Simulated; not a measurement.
System In₂O (space group P6_3/mmc, No. 194); source of the atomic positions: coordinates from a relaxation with the program, DFT PBE, scalar-relativistic, plane waves, PAW; the starting structure was generated, so it need not be a known form of this composition.

```cif
data_structure
_symmetry_space_group_name_H-M 'P 1'
_symmetry_Int_Tables_number 1
_cell_length_a 3.2718
_cell_length_b 3.2718
_cell_length_c 13.7973
_cell_angle_alpha 90.000
_cell_angle_beta 90.000
_cell_angle_gamma 120.000
_cell_volume 127.91
loop_
_atom_site_label
_atom_site_type_symbol
_atom_site_fract_x
_atom_site_fract_y
_atom_site_fract_z
_atom_site_occupancy
In1 In 0.33333 0.66667 0.63390 1
In2 In 0.66667 0.33333 0.13390 1
In3 In 0.66667 0.33333 0.36610 1
In4 In 0.33333 0.66667 0.86610 1
O1 O 0.33333 0.66667 0.25000 1
O2 O 0.66667 0.33333 0.75000 1
```

Bonds are taken as In–O below 2.8 Å; no other contact counts. Simplification: prune 0- and 1-connected atoms, fold 2-connected ones into links.

Derive the underlying net.

The result is a binodal (3,6)-connected, two-periodic (layers) net: In is a 3-connected node; O is a 6-connected node, in the ratio 2:1. It is the net of the trigonal-prismatic layers of 2H-MoS2. The layers lie parallel to (001).

```
node  links  point symbol  coordination sequence
  In      3           4^3  3 13 9 24 15 36 21 48
   O      6      4^3.6^12  6 6 18 12 30 18 42 24
```

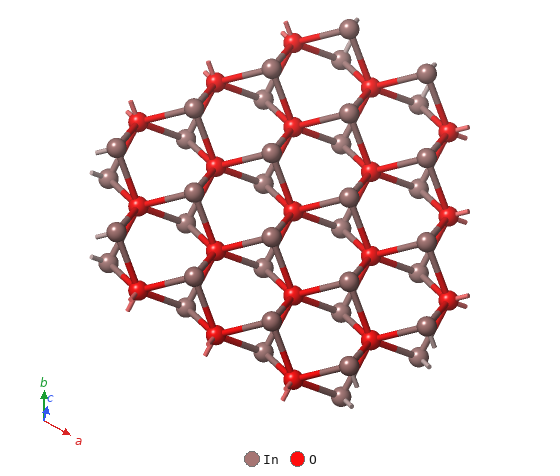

Nodes are coloured by element. One layer is drawn. Short stubs are edges that leave the cut-out.

Run time: the PBE cell relaxation behind this (6 atoms in its input) took 6 min of wall time on one thread of Arm Neoverse N1, with a peak memory of 0.58 GiB. The command was `dft run input.yaml --threads 1 --pin off --max-ram 2048MiB --backend cpu --events-out ev --progress --plain --runs-dir out`. The host was shared with other jobs. The program was a development build.
